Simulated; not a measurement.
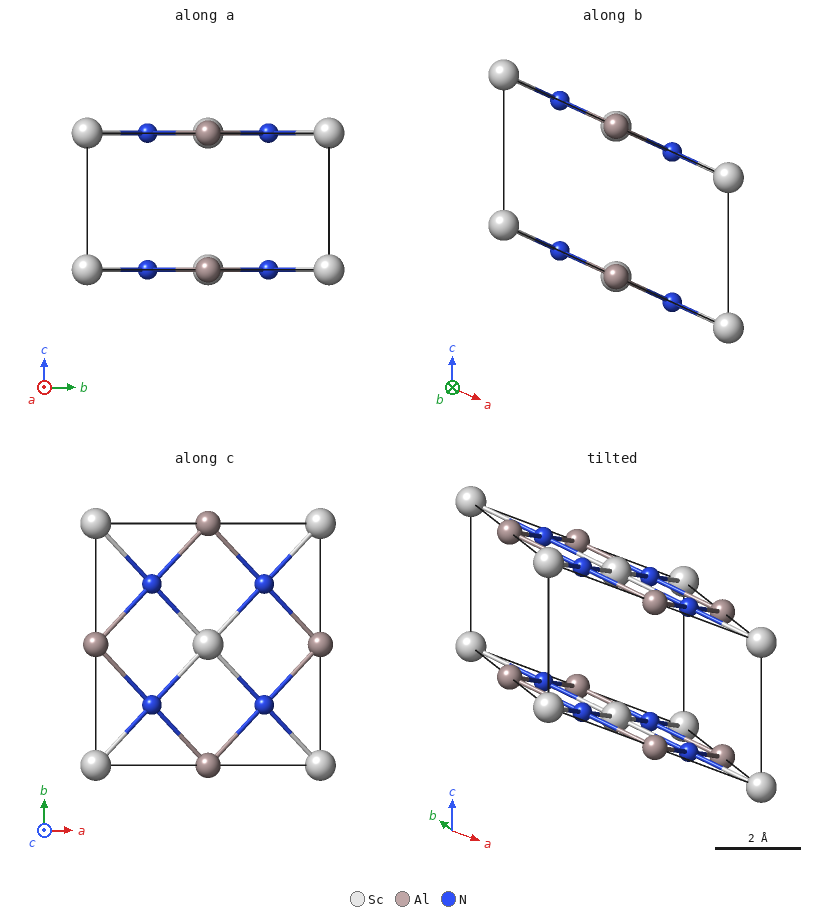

Crystal structure, ball-and-stick style, seen along the a axis, along the b axis, along the c axis and slightly off an axis. The frame is the conventional unit cell; atoms at its boundary are shown with their periodic copies.

Lattice parameters: a = 5.864 Å, b = 5.741 Å, c = 3.569 Å, α = 90.00°, β = 114.58°, γ = 90.00°. Put a along x and b in the xy plane.

### Reconstruct the structure as a POSCAR file.

```
Sc Al N
1.0
     5.864    0.000    0.000
     0.000    5.741    0.000
    -1.485    0.000    3.246
Sc Al N
2 2 4
Direct
  0.0000 0.0000 0.0000
  0.5000 0.5000 0.0000
  0.0000 0.5000 0.0000
  0.5000 0.0000 0.0000
  0.7500 0.2500 0.0000
  0.2500 0.2500 0.0000
  0.2500 0.7500 0.0000
  0.7500 0.7500 0.0000
```

Its origin is a random cell made by a generator, so it need not be a real form of the compound. Earlier steps of the study, as a rule a relaxation of our own, may have changed the cell and positions, so they can lie some per cent off the listed ones. It went into a calculation with the program.

The PBE single point behind this (8 atoms in its input) took 27 s of wall time on one thread of Intel Xeon at 2.5 GHz (Skylake/Cascade Lake), with a peak memory of 0.51 GiB. The host was shared, so the time is rough. The program was a development build.
